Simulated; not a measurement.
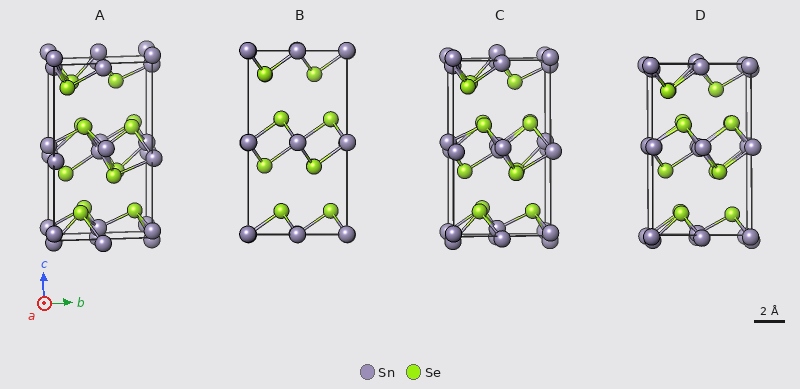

4 geometries from one relaxation of solid Sn₈Se₁₃ (a generated structure, set up in P1) (coarse preliminary run), in shuffled order. The picture is a ball-and-stick view of the cell of the calculation, seen along the a axis.

Case: 3 of 16 Se atoms taken out at random.

The calculation used DFT PBEsol, scalar-relativistic, plane waves, PAW. Set-up: plane-wave cutoff 420 eV; k-point mesh 2 × 2 × 1; occupations gaussian; smearing width 0.1 eV; mesh shifted by (0.5, 0.5, 0); no spin polarisation; cell and atoms relaxed; force threshold 0.04 eV/Å; at most 50 steps.

Question: Order the frames from highest to lowest energy.

Answer: B, D, C, A. They are steps 0, 4, 7, 15, at +78.8 meV per atom, +37.3 meV per atom, +13.3 meV per atom relative to the last. A Sn atom moves most relative to the cell: 0.71 Å along [−3 1 −3]. Largest moves by element: Sn 0.71 Å, Se 0.47 Å. The drawn cell changes as follows: a 7.638 → 7.557 Å (−1.1 %), b 7.638 → 7.414 Å (−2.9 %), c 12.294 → 11.776 Å (−4.2 %), α 90.0° → 86.9°, β 90.0° → 96.5°, γ 120.0° → 114.6°; the volume changes by −4.1 %. Some distances before and after: Se–Se 3.691 → 3.044 Å, Se–Se 3.751 → 3.149 Å, Se–Se 3.827 → 3.320 Å, Se–Se 3.792 → 3.320 Å. Among the angles between lasting bonds that change: Se–Sn–Se 179.6° → 154.5°, Se–Sn–Se 179.8° → 155.8°, Se–Sn–Se 178.5° → 154.7°. The space group stays P1 (No. 1). The energy falls by 78.8 meV per atom in 13 accepted moves (15 points after the start). The largest force component goes from 0.82 to 0.017 eV/Å. Pressure: 0.46 GPa at the start and −0.01 GPa at the end. The line search rejected the trial step at point 13 of the run, counted from 0. At 1 point the geometry stayed and the basis and grid were re-selected for the new cell (energy shift of 0.1 meV per atom at most each time).

Limits of the set-up: without a dispersion correction the spacing of layers or molecules that only dispersion holds together is unreliable.

The PBEsol cell relaxation behind this (21 atoms in its input) needed 4.2 min of wall time on 4 threads of Arm Neoverse V2, with a peak memory of 1.5 GiB. Launch command: `dft run input.yaml --threads 4 --pin off --max-ram 9216MiB --backend cpu --events-out ev --progress --plain --runs-dir out`. The host was shared with other jobs. The program was a development build.
